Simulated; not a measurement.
Consider KI.

The calculation's input:

```
crystal:
  lattice:
    - [0.0127100665, 7.7163263015, 7.8641609391]
    - [7.7766892896, -0.011990002, 7.8888610076]
    - [7.7768968754, 7.7412339557, -0.0121975878]
  atoms:
    - { symbol: K, position: [-0.0001493639, -0.0067487803, 0.0124303228] }
    - { symbol: I, position: [0.1311154669, 0.1201981514, 0.1243537947] }
    - { symbol: K, position: [0.0056605841, -0.00785441, 0.4966890127] }
    - { symbol: I, position: [0.123123349, 0.1266768545, 0.6224667241] }
    - { symbol: K, position: [-0.0095331721, 0.5097368856, 0.0062251083] }
    - { symbol: I, position: [0.1303104421, 0.6125953232, 0.1294440448] }
    - { symbol: K, position: [-0.0118472913, 0.5010697667, 0.5090219515] }
    - { symbol: I, position: [0.1223781951, 0.609584168, 0.62975423] }
    - { symbol: K, position: [0.4959248018, 0.002390666, 0.0041916725] }
    - { symbol: I, position: [0.6261595754, 0.1296811356, 0.1309224159] }
    - { symbol: K, position: [0.5034935569, -0.0042563812, 0.5035008881] }
    - { symbol: I, position: [0.6101291043, 0.141202398, 0.6280731746] }
    - { symbol: K, position: [0.4952182211, 0.4905912595, -0.0010535886] }
    - { symbol: I, position: [0.6169353689, 0.6185595646, 0.133157014] }
    - { symbol: K, position: [0.4915986301, 0.5088314806, 0.5073413141] }
    - { symbol: I, position: [0.6271531104, 0.6262522341, 0.6154882816] }
kpoints:
  mp_grid: { grid: [2, 2, 2] }
hamiltonian:
  xc: pbesol
scf:
  occupations: { method: fermi_dirac, width: 0.05 }
relax:
  f_tol: 0.01
  cell: {}
  max_steps: 120
output:
  write_density: true
  write_potential: true
  elf: true
  volumetric_format: npy
```

Below, planes, directions and counts refer to the standardised cell (a = 15.60 Å, b = 15.85 Å, c = 11.05 Å, α = 89.96°, β = 134.87°, γ = 90.02°).

The fields are those of the relaxed geometry.

Space group P1; started from the zincblende prototype, which need not be the ambient phase; changed on purpose from its base cell (shaken).

Computed with DFT, PBEsol, plane waves, PAW.

> Predict the valence pseudo-density and electron localisation function between the atoms.

K–I (3.40 Å): the density is about 0.11 e/Å³ at the midpoint, with its minimum of 0.08 e/Å³ about 1.5 Å from K; the ELF peaks at about 0.80 in the valence shell of I, 1.3 Å from its nucleus, and drops to about 0.05 between the two atoms: a largely ionic contact.

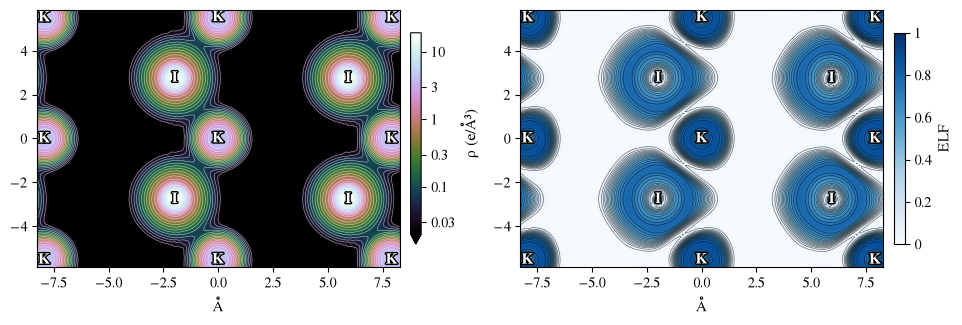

Computed valence pseudo-density and electron localisation function on the (100) plane of the standardised cell, in this order. 

In a PAW calculation such maps are meaningful between the atoms, not at the nuclei.

Time and hardware: the PBEsol relaxation behind this (16 atoms in its input) took 31 s of wall time on one NVIDIA H100 GPU, with 2 threads of AMD EPYC 7R13 (Zen 3). The host was shared with other jobs. The program was a development build.
